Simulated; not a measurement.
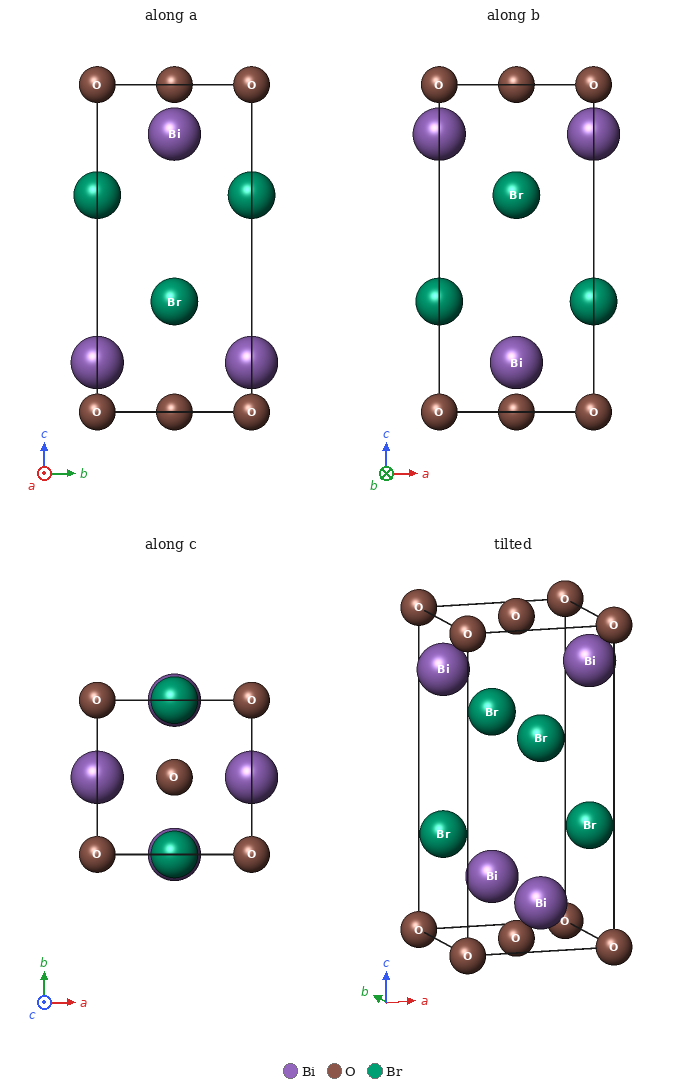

The figure gives a spheres-only picture of the atoms, viewed along the a axis, along the b axis, along the c axis and slightly off an axis. The frame is the conventional unit cell; atoms at its boundary are shown with their periodic copies.

Lattice parameters: a = 3.906 Å, b = 3.906 Å, c = 8.290 Å, α = 90.00°, β = 90.00°, γ = 90.00°.

### Record the structure as a table of Wyckoff sites, with free fractional coordinates to two decimals.

Space group P4/nmm:1 (No. 129).
| atom | site | x | y | z |
| --- | --- | --- | --- | --- |
| Bi | 2c | 0.50 | 0.00 | 0.15 |
| O | 2a | 0.00 | 0.00 | 0.00 |
| Br | 2c | 0.50 | 0.00 | 0.66 |

The structure was taken from a structure type known for this compound. Earlier steps of the study, as a rule a relaxation of our own, may have changed the cell and positions, so they can lie some per cent off the listed ones. It was run through an electronic-structure code as a DFT input.

The PBEsol single point behind this (6 atoms in its input) took 47 s of wall time on 4 threads of Arm Neoverse V1, with a peak memory of 1.4 GiB. The host was shared with other jobs. The program was a development build.
